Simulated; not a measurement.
## Geometry relaxation of PtPb4 (part 2 of 2)

PtPb4 (I-43m, 5 atoms in the cell); DFT PBE, scalar-relativistic, plane waves, PAW, no spin polarisation; cutoff 420 eV, 8×8×8 k-mesh, Gaussian smearing of 0.1 eV. The structure was made by swapping elements on the sites of another compound; it need not be a known phase. It belongs to a series of runs on one base structure; here: SiF4 type (I-43m, No. 217).

Geometry of the input (Å; fractional positions):
```
-3.4029  3.4029  3.4029
3.4029  -3.4029  3.4029
3.4029  3.4029  -3.4029
Pt 0.0000  0.0000  0.0000
Pb 0.4946  0.4946  0.4946
Pb 0.5054  0.0000  0.0000
Pb -0.0000  -0.0000  0.5054
Pb 0.0000  0.5054  -0.0000
```

## Output, continued
```
--- Per-component energies (eV) ---
  E_band       = -550.547423
  E_kinetic    = 1795.044229
  E_local      = -7522.538492  (includes V_loc(G=0)·N_el)
  E_nonlocal   = 1600.834904
  E_hartree    = 3020.664532
  E_xc         = -1141.933051
  E_vxc        = -829.100890  (∫ρ·V_xc dr)
  E_paw        = -51081.556455  (= ΣΔE_a)
  E_vpaw       = -1636.116642  (= ΣTr[D̂ρ^β])
  E_aug_tail   = 0.000421  (compensation charges beyond the density's cutoff)
  E_ewald      = -6818.500805
  E_smearing   = -0.018568  (= −TS)
  E_closure    = 0.000000  (closes the sum)
  Σ components = -60148.003285   (vs F -60148.003285, Δ=0.00e0)
--- Forces (eV/Å), atoms counted from 1 ---
  atom   1  Pt    -0.00000000     0.00000000     0.00000000
  atom   2  Pb     0.00094443     0.00094443     0.00094443
  atom   3  Pb     0.00094443    -0.00094443    -0.00094443
  atom   4  Pb    -0.00094443    -0.00094443     0.00094443
  atom   5  Pb    -0.00094443     0.00094443    -0.00094443
  max |Σ_I F_I| component: 3.25e-19 eV/Å
--- Stress (GPa, compression-positive) ---
        0.001708      -0.000000       0.000000
        0.000000       0.001708       0.000000
        0.000000       0.000000       0.001708
  P = ⅓ Tr σ = 0.0017 GPa (0.017 kbar)
--- Band table (eV; the first three rows and the last of 29) ---
  k-point 0: bands = ["-87.7429", "-42.0186", "-42.0186", "-42.0186", "-7.1154", "-7.1154", "-7.0184", "-6.9798", "-6.9798", "-6.9584", "-6.9584", "-6.9584", "-6.8456", "-6.8456", "-6.8456", "-6.8315", "-6.8315", "-6.8315", "-6.7405", "-6.7405", "-6.7405", "-6.6034", "-6.6034", "-6.6034", "-0.9715", "2.6338", "2.6338", "2.6338", "7.4701", "7.4701", "7.6259", "7.6259", "7.6259", "8.3502", "8.3502", "8.3502", "8.4230", "8.4230", "8.4230", "10.1679", "13.7473", "13.7473", "13.8446", "13.8446", "13.8446"]
  k-point 1: bands = ["-87.7429", "-42.0186", "-42.0186", "-42.0186", "-7.1084", "-7.0978", "-7.0083", "-6.9737", "-6.9709", "-6.9633", "-6.9477", "-6.9476", "-6.8498", "-6.8448", "-6.8426", "-6.8371", "-6.8303", "-6.8303", "-6.7482", "-6.7440", "-6.7435", "-6.6246", "-6.6138", "-6.6135", "-0.8735", "2.4520", "2.5665", "2.6118", "7.0209", "7.3245", "7.3541", "7.3755", "7.6883", "8.3626", "8.4642", "8.4923", "8.6929", "8.7843", "8.8900", "10.6996", "13.2138", "13.3572", "13.9780", "14.0511", "14.0529"]
  k-point 2: bands = ["-87.7429", "-42.0187", "-42.0186", "-42.0186", "-7.0890", "-7.0473", "-6.9824", "-6.9780", "-6.9561", "-6.9441", "-6.9186", "-6.9180", "-6.8623", "-6.8530", "-6.8451", "-6.8390", "-6.8234", "-6.8222", "-6.7708", "-6.7539", "-6.7522", "-6.6840", "-6.6423", "-6.6413", "-0.5835", "1.9524", "2.4167", "2.5607", "6.3249", "6.9394", "7.1811", "7.2710", "7.6812", "8.3568", "8.6892", "8.8387", "9.1405", "9.4904", "9.7681", "11.4145", "12.4935", "12.8014", "14.3096", "14.6182", "14.9217"]
  k-point 28: bands = ["-87.7429", "-42.0188", "-42.0188", "-42.0188", "-7.0923", "-7.0923", "-7.0923", "-6.9600", "-6.9600", "-6.9600", "-6.8467", "-6.8467", "-6.8467", "-6.8413", "-6.8413", "-6.8413", "-6.8073", "-6.8073", "-6.8073", "-6.7372", "-6.7372", "-6.7221", "-6.5956", "-6.5956", "1.1550", "1.1550", "1.1550", "4.2439", "4.8443", "5.8328", "5.8328", "6.3716", "6.3716", "6.3716", "8.4803", "8.4803", "11.2402", "11.2402", "11.2402", "15.0751", "15.0751", "15.0751", "15.5223", "16.0217", "16.0217"]
--- Relaxed structure (3 steps of the walk, 3 accepted, 1 SCFs on fresh bases) ---
  F+E_penalty+E_count = -60148.00328485 eV   max|allowed force component| = 9.444e-4 eV/Å   (the final SCF, on the basis selected at the relaxed cell)
  cell:  # Å, volume = 156.9591 Å³
    - [-3.3981473844623653, 3.3981473844623653, 3.3981473844623653]
    - [3.3981473844623653, -3.3981473844623653, 3.3981473844623653]
    - [3.3981473844623653, 3.3981473844623653, -3.3981473844623653]
  atoms:
    - { symbol: Pt, position: [2.5489272989008852e-20, -1.2744636494504429e-19, -1.0195709195603544e-19] }
    - { symbol: Pb, position: [0.49984578907459637, 0.49984578907459637, 0.49984578907459637] }
    - { symbol: Pb, position: [0.5001542109254037, 0.0, 0.0] }
    - { symbol: Pb, position: [0.0, 0.0, 0.5001542109254037] }
    - { symbol: Pb, position: [0.0, 0.5001542109254037, 0.0] }
```

## Trajectory as extended XYZ (Å, eV, eV/Å), 4 frames, from step=1 to step=4
```
5
Lattice="-3.4028 3.4028 3.4028 3.4028 -3.4028 3.4028 3.4028 3.4028 -3.4028" Properties=species:S:1:pos:R:3:forces:R:3 step=1 energy=-60147.99939 pressure_GPa=-0.16
Pt    0.0000    0.0000    0.0000    0.0000   0.0000   0.0000
Pb    1.6831    1.6831    1.6831    0.0319   0.0319   0.0319
Pb   -1.7198    1.7198    1.7198    0.0319  -0.0319  -0.0319
Pb    1.7198    1.7198   -1.7198   -0.0319  -0.0319   0.0319
Pb    1.7198   -1.7198    1.7198   -0.0319   0.0319  -0.0319
5
Lattice="-3.3972 3.3972 3.3972 3.3972 -3.3972 3.3972 3.3972 3.3972 -3.3972" Properties=species:S:1:pos:R:3:forces:R:3 step=2 energy=-60148.00212 pressure_GPa=0.06
Pt    0.0000    0.0000    0.0000    0.0000   0.0000   0.0000
Pb    1.6879    1.6879    1.6879    0.0196   0.0196   0.0196
Pb   -1.7093    1.7093    1.7093    0.0196  -0.0196  -0.0196
Pb    1.7093    1.7093   -1.7093   -0.0196  -0.0196   0.0196
Pb    1.7093   -1.7093    1.7093   -0.0196   0.0196  -0.0196
5
Lattice="-3.3981 3.3981 3.3981 3.3981 -3.3981 3.3981 3.3981 3.3981 -3.3981" Properties=species:S:1:pos:R:3:forces:R:3 step=3 energy=-60148.00338 pressure_GPa=0.00
Pt    0.0000    0.0000    0.0000    0.0000   0.0000   0.0000
Pb    1.6986    1.6986    1.6986    0.0009   0.0009   0.0009
Pb   -1.6996    1.6996    1.6996    0.0009  -0.0009  -0.0009
Pb    1.6996    1.6996   -1.6996   -0.0009  -0.0009   0.0009
Pb    1.6996   -1.6996    1.6996   -0.0009   0.0009  -0.0009
5
Lattice="-3.3981 3.3981 3.3981 3.3981 -3.3981 3.3981 3.3981 3.3981 -3.3981" Properties=species:S:1:pos:R:3:forces:R:3 step=4 energy=-60148.00328 pressure_GPa=0.00
Pt    0.0000    0.0000    0.0000    0.0000   0.0000   0.0000
Pb    1.6986    1.6986    1.6986    0.0009   0.0009   0.0009
Pb   -1.6996    1.6996    1.6996    0.0009  -0.0009  -0.0009
Pb    1.6996    1.6996   -1.6996   -0.0009  -0.0009   0.0009
Pb    1.6996   -1.6996    1.6996   -0.0009   0.0009  -0.0009
```

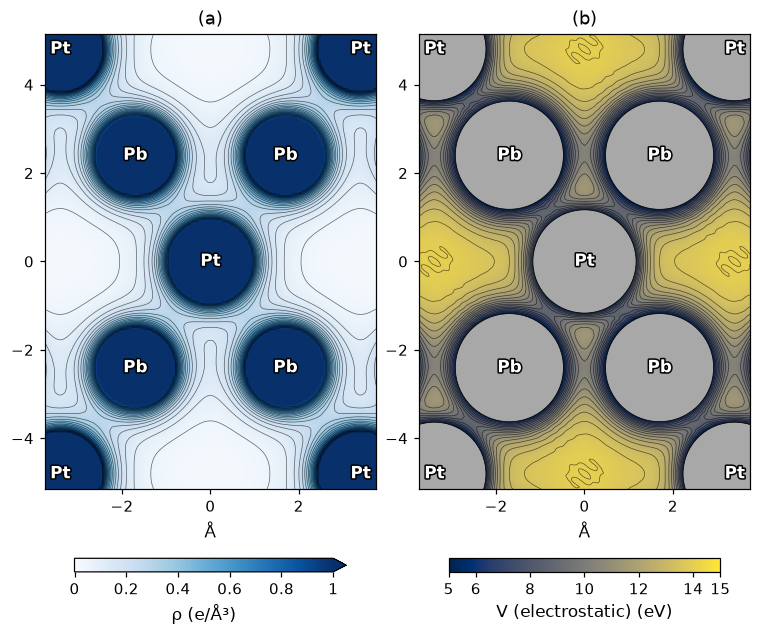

*(a) valence electron density; (b) electrostatic potential energy of an electron on the (11̄0) plane of the conventional cell. Grey discs, where drawn, cover atomic cores.*

The section cuts through Pt and Pb sites. Pt–Pb (2.94 Å): ρ at the midpoint is about 0.28 e/Å³. Away from the nuclei the density in this plane falls to 0.02 e/Å³ at its lowest. Outside the cores the potential energy rises away from the atoms and is highest about 2.8 Å from the nearest atoms; outside the discs it spans about 9 eV, and its zero is arbitrary. In a PAW calculation such maps are meaningful between the atoms, not at the nuclei.

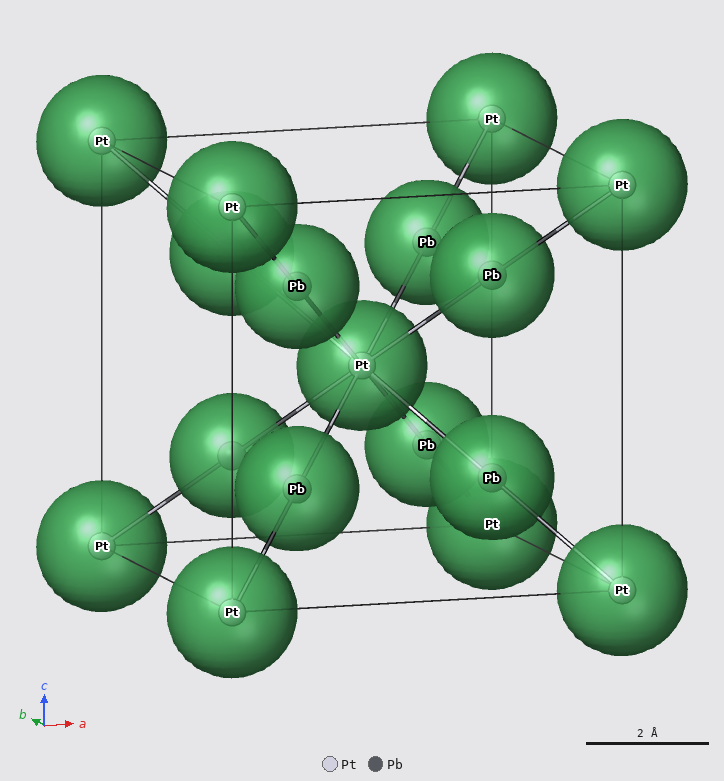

*Isosurface of the valence charge density (pseudo) at 0.6 e/Å³ (green), seen slightly off an axis. Sticks mark near contacts. The outline is the cell set on symmetry axes.*

At this value the density breaks into separate islands; it holds about 75 % of the electrons treated as valence (semicore included). It is pinched off along the Pt–Pb (2.94 Å) contacts. On the grid the lowest density along these lines, outside the cores, is 0.28 e/Å³ (Pt–Pb, 2.94 Å).

## Summary

| quantity | value |
| --- | --- |
| outcome | converged |
| space group (tolerance 0.01 Å) | I-43m (217) → Im-3m (229) |
| electrons treated | 74 |
| free energy | −60148.0033 eV |
| Fermi energy | 10.021 eV |
| gap on the k-point mesh | none (metallic) |
| pressure | 0.00 GPa |
| final volume | 156.96 Å³ |
| largest force (length of the vector) at the end | 0.002 eV/Å |
| final cell | a = 5.886 Å, b = 5.886 Å, c = 5.886 Å, α = 109.47°, β = 109.47°, γ = 109.47° |
| wall time | 89 s |
| peak memory | 0.53 GiB |

## Remarks

Spin–orbit coupling is left out, which matters for Pb and Pt.

Hardware: one thread of AMD EPYC 7R43 (Zen 3). The host was shared with other jobs. The program was a development build.
